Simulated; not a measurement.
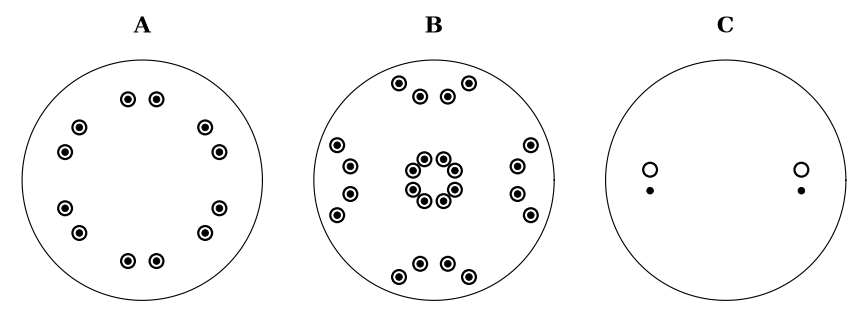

Stereographic projection: filled dots lie in the upper hemisphere, open rings in the lower. Each shows the poles of one general form. The c axis points at the viewer. Computed from the symmetry of the structures below (computed or model cells, partly hypothetical).

Match each stereogram to its crystal.
1. C, No. 191, P6/mmm
2. Tl, No. 229, Im-3m
3. In, C2/c (No. 15)

A is 1 (point group 6/mmm); B is 2 (point group m-3m); C is 3 (point group 2/m).

Run times: 3 timed runs behind this took 1.4 to 40 s of wall time each, on 2 threads of various AMD EPYC, Arm Neoverse and Intel Xeon processors. The hosts were shared with other jobs. The program was a development build.
